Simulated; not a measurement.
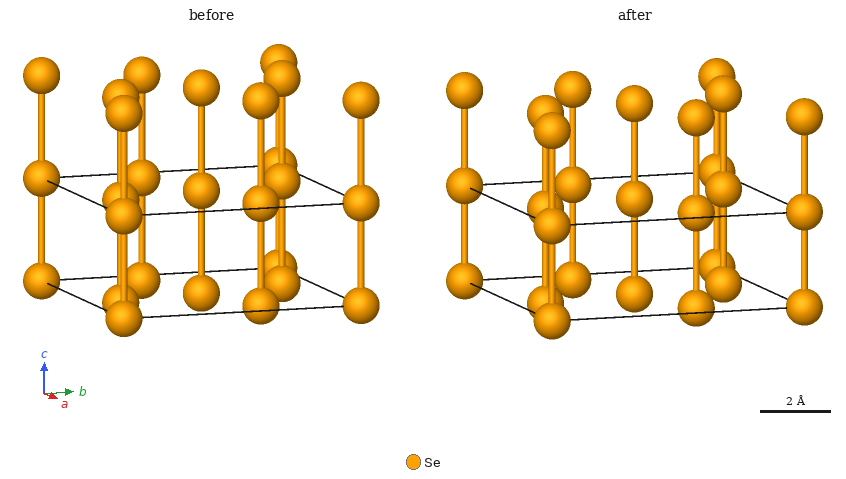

The structure of solid Se (a generated structure, set up in P4/mbm) before (left) and after (right) a relaxation, at one scale.

A ball-and-stick model of the cell of the calculation, repeated 1 × 1 × 2 with one cell outlined, seen slightly off an axis.

Method: DFT PBE, scalar-relativistic, plane waves, PAW. Settings: plane-wave cutoff 420 eV; k-point mesh 6 × 6 × 12; occupations gaussian; smearing width 0.1 eV; no spin polarisation; cell and atoms relaxed; force threshold 0.01 eV/Å; at most 80 steps.

> What changed between the two?

Over 6 accepted moves (9 points after the start) the energy falls by 38.3 meV per atom. The largest force component goes from 0.0024 to 0.0056 eV/Å. The pressure goes from 0.27 to −0.01 GPa. The line search rejected the trial steps at points 4, 6 of the run, counted from 0. The SCF was repeated once at an unchanged geometry on a basis and grid sized afresh for the cell, which shifted the energy by less than 0.05 meV per atom at most. The largest moves relative to the cell, 0.10 Å, are those of Se atoms. The volume changes by +4.9 %, with a = b 7.185 → 7.641 Å (+6.3 %), c 2.975 → 2.759 Å (−7.3 %). Some distances before and after: Se–Se 2.975 → 2.759 Å, Se–Se 2.413 → 2.361 Å. The space group stays P4/mbm (No. 127).

Cost: the PBE cell relaxation behind this (6 atoms in its input) took 8.2 min of wall time on one thread of Arm Neoverse V1, with a peak memory of 0.69 GiB. Launch command: `dft run input.yaml --threads 1 --pin off --max-ram 2560MiB --backend cpu --events-out ev --progress --plain --runs-dir out`. The host was shared, so the time is rough. The program was a development build.
